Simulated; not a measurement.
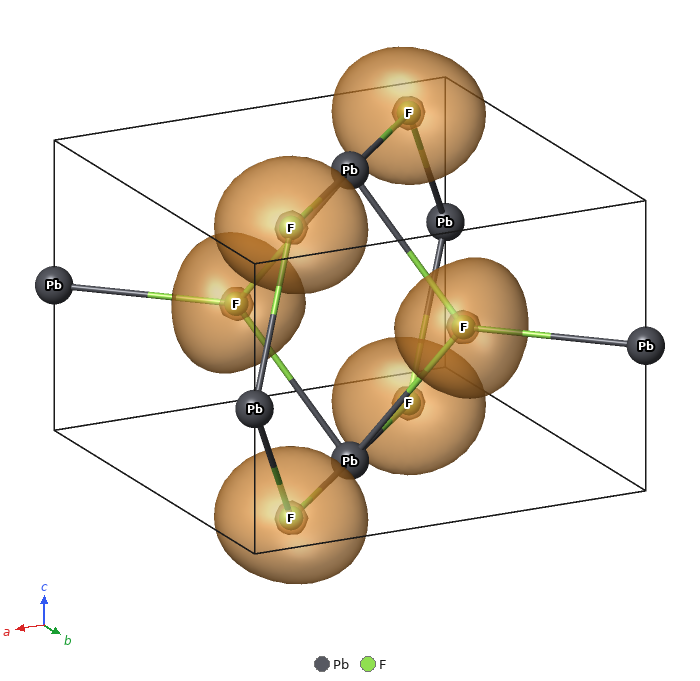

The picture shows: PbF2. Isosurface of the electron localisation function at 0.6 (orange), seen at an oblique angle. Core shells and regions of very low density are left out. Sticks mark near contacts.

Space group P4₂/mnm (the run itself found P1); a cell that goes back to a database of computed crystals (as listed there, or changed since), not necessarily the ambient phase; started from the MgF2-58 prototype, which need not be the ambient phase; changed on purpose from its base cell (shaken).

Computed with an electronic-structure code, DFT, PBEsol, plane waves, PAW.

**Where are the electrons localised?**

The surface consists of four regions wrapped around F (the valence shell of each), counted in one cell of 6 atoms. Regions shared between cells count once.

Values along some short contacts:
Pb–F (2.43 Å): the ELF is about 0.15 at the midpoint (no shared electron pair shows on this line).

Cost: the PBEsol relaxation behind this (6 atoms in its input) took 84 s (wall time) on 2 threads of Intel Xeon Platinum 8488C (Sapphire Rapids), with a peak memory of 0.51 GiB. The host was shared, and the program was a development build.
